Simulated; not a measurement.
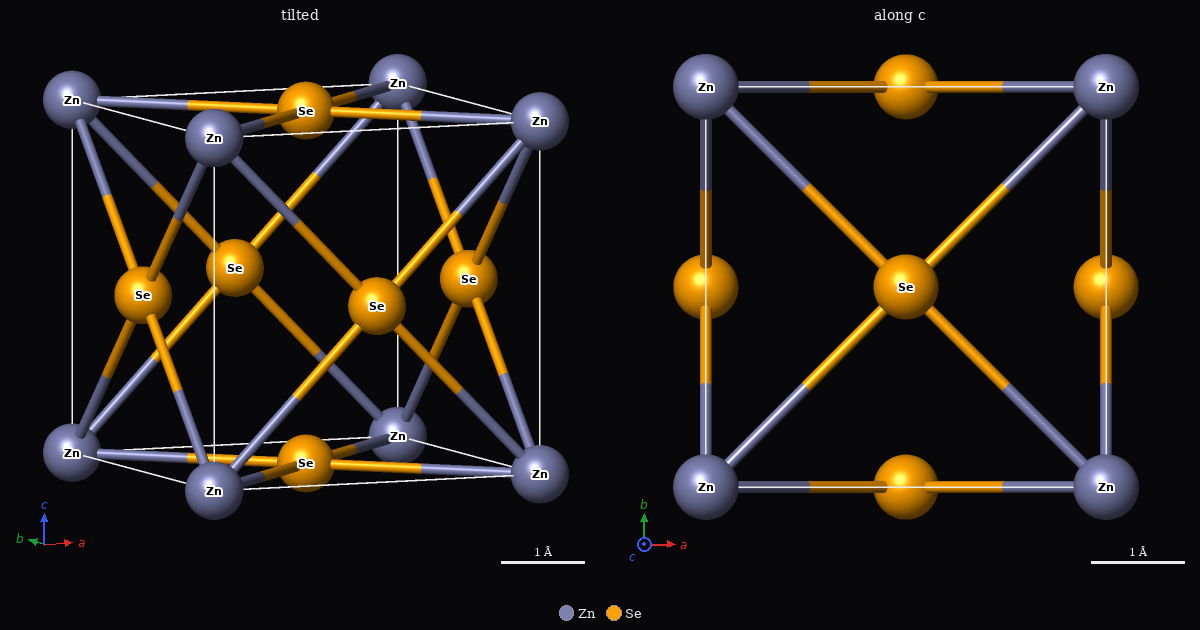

The image is a ball-and-stick drawing of a crystal, viewed slightly off an axis and along the c axis. One conventional unit cell is outlined, and atoms on its boundary appear in each equivalent place. Cell: a = 4.33 Å, b = 4.33 Å, c = 4.33 Å, α = 90.00°, β = 90.00°, γ = 90.00°.

Starting structure: a structure type filled with these elements by a generator (whether the compound takes this form wasn't checked). Earlier steps of the study may have refined or changed the cell and positions. It went into a calculation with the program.

> Give a description of the structure.

It has the composition ZnSe₃. Space group: Pm-3m (No. 221). Lattice: primitive cubic. It belongs to the family called Cu₃Au (L1₂) type. Cell content: 1 Zn, 3 Se, that is 1 formula unit. Each Zn atom is coordinated by twelve Se in a cuboctahedral arrangement at about 3.1 Å. Each Se is bonded to four Zn in a square planar arrangement at about 3.1 Å. The bonds build a three-dimensional framework.

Results below were computed with DFT PBE, scalar-relativistic, plane waves, PAW; the settings were a cutoff energy of 420 eV, a 12×12×12 mesh of k-points, Gaussian smearing of 0.1 eV, no spin polarisation.

> Metal or not?

No gap: in this calculation bands cross the Fermi level.

> Give the Bader charge of each element.

Zn +0.63 e; Se -0.21 e.

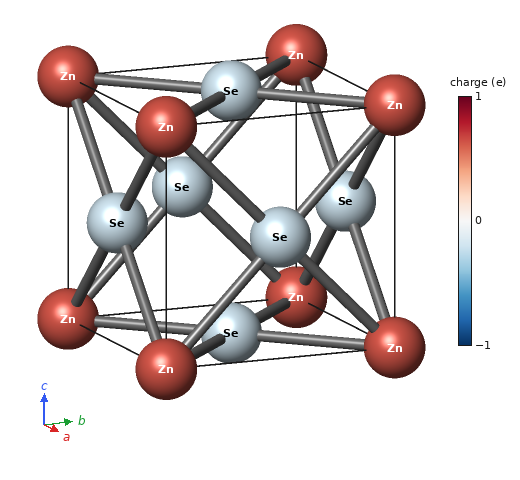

The atoms coloured by those charges. The run's cell of 4 atoms is drawn.

> Are forces and stress small enough to call this relaxed?

Yes. All forces vanish to within 0.01 eV/Å. The pressure is 0.0 GPa, close to zero.

Cost: the PBE single point behind this (4 atoms in its input) took 36 s of wall time on one thread of Intel Xeon Platinum 8488C (Sapphire Rapids), with a peak memory of 0.58 GiB. Command: `dft run input.yaml --threads 1 --pin off --max-ram 2560MiB --backend cpu --events-out ev --progress --plain --runs-dir out`. The host was shared, and the program was a development build.
